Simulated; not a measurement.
The input:

```
crystal:
  lattice:
    - [3.887182, 0.0, 3.887182]
    - [0.0, 3.887182, 0.0]
    - [3.887182, 0.0, -3.887182]
  atoms:
    - { symbol: Sr, position: [0.0, 0.5, 0.5] }
    - { symbol: Sr, position: [0.5, 0.5, 0.0] }
    - { symbol: Fe, position: [0.0, 0.0, 0.0] }
    - { symbol: Fe, position: [0.5, 0.0, 0.5] }
    - { symbol: O, position: [0.25, 0.0, 0.25] }
    - { symbol: O, position: [0.75, 0.0, 0.75] }
    - { symbol: O, position: [0.0, 0.5, 0.0] }
    - { symbol: O, position: [0.5, 0.5, 0.5] }
    - { symbol: O, position: [0.25, 0.0, 0.75] }
    - { symbol: O, position: [0.75, 0.0, 0.25] }
kpoints:
  mp_grid: { grid: [4, 6, 4], shift: [0, 0, 0] }
  band_path:
    path:
      - [0.0, 0.0, 0.0]
      - [0.0, 0.5, 0.0]
      - [0.5, 0.5, 0.5]
      - [0.0, 0.0, 0.0]
      - [1.0, 0.5, 0.0]
      - [0.0, 0.5, 0.0]
      - [1.0, 0.5, 0.0]
      - [0.5, 0.5, 0.5]
    npoints: 10
magnetization:
  spin_polarized: true
scf:
  occupations: { method: fermi_dirac }
  lower_state_search: "off"
  max_iter: 200
hamiltonian:
  pseudopotentials: { kind: paw }
  xc: pbesol
  hubbard:
    projectors: all-electron-ortho-atomic
    sites: [{ species: Fe, l: d, u_eff: 1.18 }]
    double_counting: amf
basis:
  ecutwfc: 420
  fft_grid_basis: typed
output:
  forces: true
  stress: true
  eigenvalues: true
  bader: true
  populations: true
  elf: true
  write_potential: true
  volumetric_format: npy
  dos:
    e_range: [-12, 8]
    de: 0.05
    projected: { site_lists: { Fe: [Fe], O: [O], Sr: [Sr] } }
  write_density: true
checkpoint:
  read: saved_state
```

Command:
```bash
dft run input.yaml --threads 2 --pin off --max-ram 5120MiB --backend cpu --events-out ev --progress --plain --runs-dir out
```

What Bader charges does it give?

The Bader charges are Fe +1.70 e, Sr +1.60 e and O −1.10 e. Summed over the cell, Fe gives up most (3.4 e) and O takes most (6.6 e). Sr has the largest basins, 15.6 Å³ on average, and Fe the smallest, 7.3 Å³.

The structure was built from a prototype or by substitution, so it need not be a known phase. The cell is at −12 GPa in this functional.

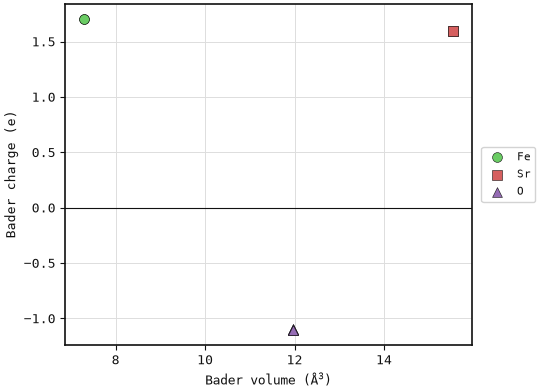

Bader charges of the atoms (positive: electrons lost), against the volumes of their basins.

Time and hardware: the run behind this (10 atoms in its input) took 51 s (wall time) on 2 threads (processor not recorded). The program was a development build.
